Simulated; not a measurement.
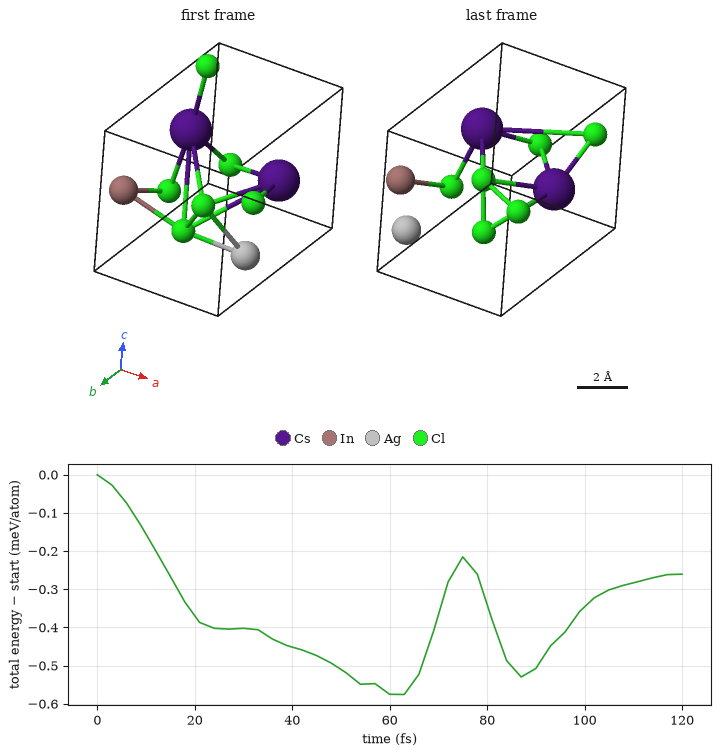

Molecular dynamics of an amorphous cell of composition Cs₂InAgCl₆ (10 atoms in the cell), 120 fs long. Style: ball-and-stick. Shown: the simulation cell, from a free direction. Bonds to atoms that aren't drawn are left out.

Computed with DFT, PAW plane waves, LDA. Run with plane-wave cutoff 420 eV; k-point mesh 3 × 2 × 2; cold smearing 0.0815 eV; constant energy (NVE); velocities drawn for 600 K; time step 3 fs.

Input file:
```yaml
crystal:
  lattice:
    - [6.035963, 0.2981, -0.450322]
    - [-1.24557, 6.87587, -0.891644]
    - [1.035961, 0.101099, 6.816031]
  atoms:
    - { symbol: Cs, position: [0.763628, 0.250017, 0.421257] }
    - { symbol: Cs, position: [0.265476, 0.516115, 0.789264] }
    - { symbol: In, position: [0.092391, 0.893958, 0.540319] }
    - { symbol: Ag, position: [0.900795, 0.670315, 0.19387] }
    - { symbol: Cl, position: [0.511139, 0.805007, 0.328977] }
    - { symbol: Cl, position: [0.491558, 0.94342, 0.693723] }
    - { symbol: Cl, position: [0.366506, 0.466034, 0.250742] }
    - { symbol: Cl, position: [0.782422, 0.735834, 0.843109] }
    - { symbol: Cl, position: [0.422361, 0.06747, 0.038899] }
    - { symbol: Cl, position: [0.002981, 0.093896, 0.894835] }
kpoints:
  mp_grid: { grid: [3, 2, 2] }
magnetization:
  spin_polarized: false
scf:
  occupations: { method: cold, width: 0.15 }
hamiltonian:
  pseudopotentials: { kind: paw }
  xc: lda
basis:
  ecutwfc: 420
md:
  timestep: 3.0
  n_steps: 40
  ensemble: nve
  temperature: 600.0
  initial_velocities: maxwell_boltzmann
  seed: 364368
```

Command:
```bash
dft run input.yaml --threads 2 --pin off --max-ram 2560MiB --backend cpu --events-out ev --progress --plain --runs-dir out
```

Question: Is this trajectory numerically sound?

Answer: The total energy stays between −0.58 and 0 meV per atom of its start. A straight-line fit has a slope that amounts to −0.11 meV per atom over 120 fs (under 0.1 % of the mean kinetic energy), and the ripple about it is 0.2 % of the kinetic energy's fluctuation. With a drift under 2 % and a ripple under 7 %, the integration is accurate. The mean temperature in the second half is 2242 K (standard deviation 256 K). It is well above the start because potential energy is released as heat. The potential energy still changes at the end, so equilibrium isn't shown. The potential energy in the second half lies on average 192 meV per atom below the first frame.

Limits of the set-up: the periodic images lie only 6.1 Å apart, so the values are limited by the cell's size.

Time and hardware: the run behind this (10 atoms in its input) took 2.9 min on 2 threads (processor not recorded). The program was a development build.
